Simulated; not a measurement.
NbAs

Input

```
crystal:
  lattice:
    - [0.0, 2.9260238529, 2.9260238529]
    - [2.9260238529, 0.0, 2.9260238529]
    - [2.9260238529, 2.9260238529, 0.0]
  atoms:
    - { symbol: Nb, position: [0.0, 0.0, 0.0], spin: 1.0 }
    - { symbol: As, position: [0.25, 0.25, 0.25] }
basis:
  ecutwfc: 500
kpoints:
  mp_grid: { grid: [12, 12, 12] }
hamiltonian:
  xc: r2scan
scf:
  occupations: { method: gaussian, width: 0.1 }
  lower_state_search: "off"
output:
  forces: true
  stress: true
  eigenvalues: true
  populations: true
  write_density: true
  write_potential: true
  elf: true
  volumetric_format: npy
magnetization:
  spin_polarized: true
relax:
  adjacent_minimum: "off"
  f_tol: 0.01
  max_steps: 60
  cell: { stress_tol: 0.05 }
```

Run with:

```sh
dft run input.yaml --threads 1 --pin off --max-ram 2560MiB --backend cpu --events-out ev --progress --plain --runs-dir out
```

Below, planes, directions and counts refer to the conventional cell (a = 5.85 Å, b = 5.85 Å, c = 5.85 Å, α = 90.00°, β = 90.00°, γ = 90.00°).

Space group F-43m; started from the zinc blende prototype, which need not be the ambient phase; spin-polarised.

Theory: DFT r2SCAN, scalar-relativistic, plane waves, PAW.

In a PAW calculation such maps are meaningful between the atoms, not at the nuclei.

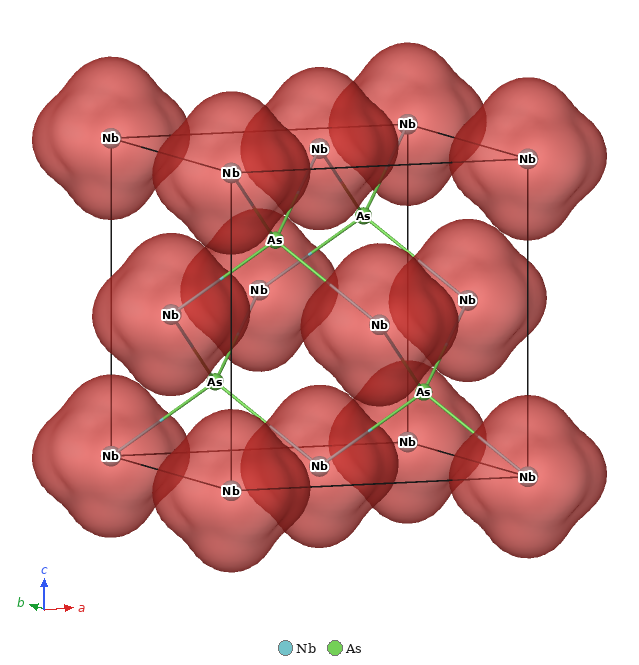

Figure 1. Isosurface of the spin density (up minus down) at +0.04 e/Å³ (red), seen slightly off an axis. Sticks mark near contacts.

**Which atoms carry the moments, and with what signs?**

The largest spin moments sit on Nb: +1.0 μB (×4) in one cell of 8 atoms, with smaller moments on other sites: As (up to −0.06 μB): parallel main moments, as they must be, since the calculation's own cell holds one magnetic site. The cell of the calculation (2 atoms) carries 1.4 μB of net spin moment.

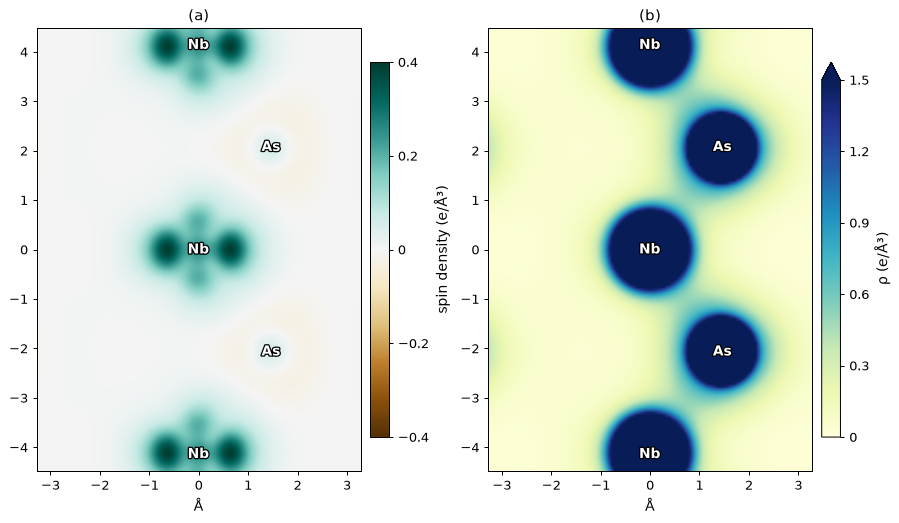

Figure 2. (a) spin density (up minus down); (b) valence charge density (pseudo) on the (101) plane of the conventional cell.

**Interpret the plot.**

Atoms in the plane: Nb and As.
Nb–As (2.53 Å): ρ at the midpoint is about 0.51 e/Å³.
Between the atoms the lowest density in this plane is 0.02 e/Å³.

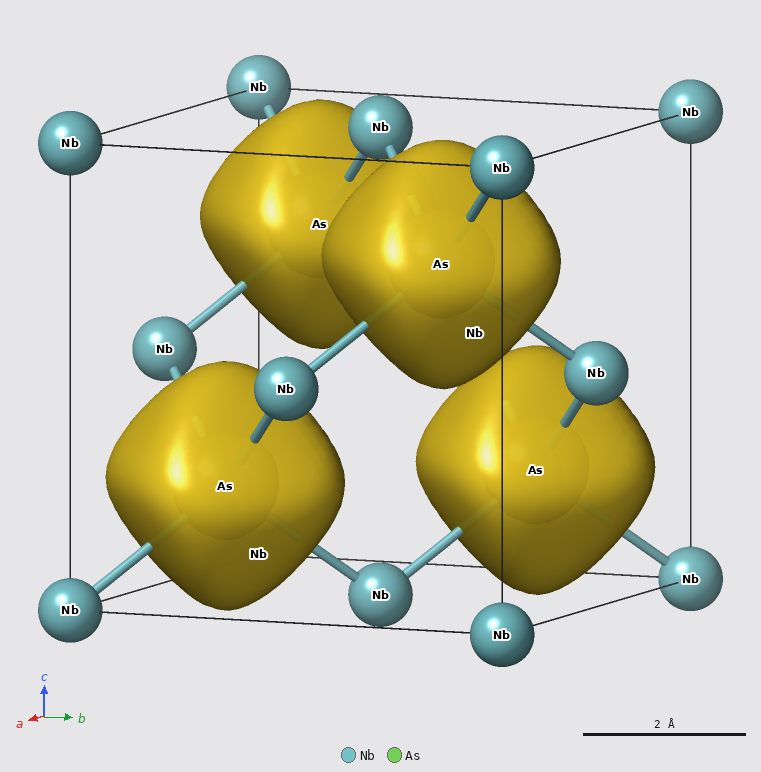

Figure 3. Isosurface of the ELF at 0.55 (yellow), seen slightly off an axis. Only the valence region is drawn (cores and ρ < 0.01 e/Å³ removed). Sticks mark near contacts.

**Where are the electrons localised?**

At this value the surface marks out four regions wrapped around As (the valence shell of each), counted in one cell of 8 atoms. Any copies at cell faces, edges or corners count once. Along the contacts the grid gives the following. Nb–As (2.53 Å): the ELF is about 0.50 at the midpoint.

**Metal or insulator at this level of theory?**

It is metallic or semimetallic at this level of theory: no gap opens.

Timing: the r2SCAN cell relaxation behind this (2 atoms in its input) took 1.7 min (wall time) on one thread of Intel Xeon Platinum 8375C (Ice Lake), with a peak memory of 0.69 GiB. The host was shared with other jobs. The program was a development build.
